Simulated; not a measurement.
```
CELL_PARAMETERS angstrom
4.19279 2.09640 2.09640
2.09640 4.19279 2.09640
2.09640 2.09640 4.19279
ATOMIC_POSITIONS crystal
Cu 0.00000 0.00000 0.00000
Cu 0.50000 0.50000 0.50000
O 0.25000 0.25000 0.25000
O 0.75000 0.75000 0.75000
```

Space group Fm-3m; built by placing these elements on a known structure type; computed pressure about 8 GPa in this cell; the SCF solution may not be the lowest one; Hubbard U of 2.41 eV on Cu d only; the program warned that a starting moment wasn't kept; spin-polarised, but the moments vanished.

Theory: DFT, PAW plane waves, PBE+U.

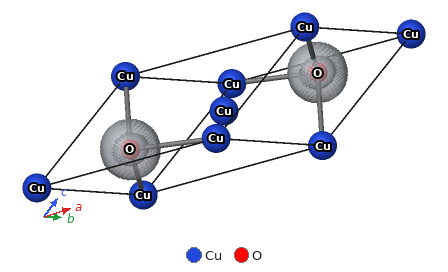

CuO. Isosurface of the ELF at 0.75 (grey), seen at an oblique angle. Core shells are left out. Sticks mark near contacts.

Where are the electrons localised?

Answer. The ELF exceeds this value in two regions wrapped around O (the valence shell of each), counted in one cell of 4 atoms. Any copies at cell faces, edges or corners count once.

Values along the shortest contacts:
Cu–O (2.10 Å): the ELF peaks at about 0.80 in the valence shell of O, 0.6 Å from its nucleus, and is about 0.15 at the midpoint (no localised pair shows between them).

How much charge does the calculation move between the atoms?

Answer. Electrons move from Cu towards O. Bader charges: Cu +1.03 and O −1.03 e.

Run time: the run behind this (4 atoms in its input) needed 79 s of wall time on one thread (processor not recorded). The program was a development build.
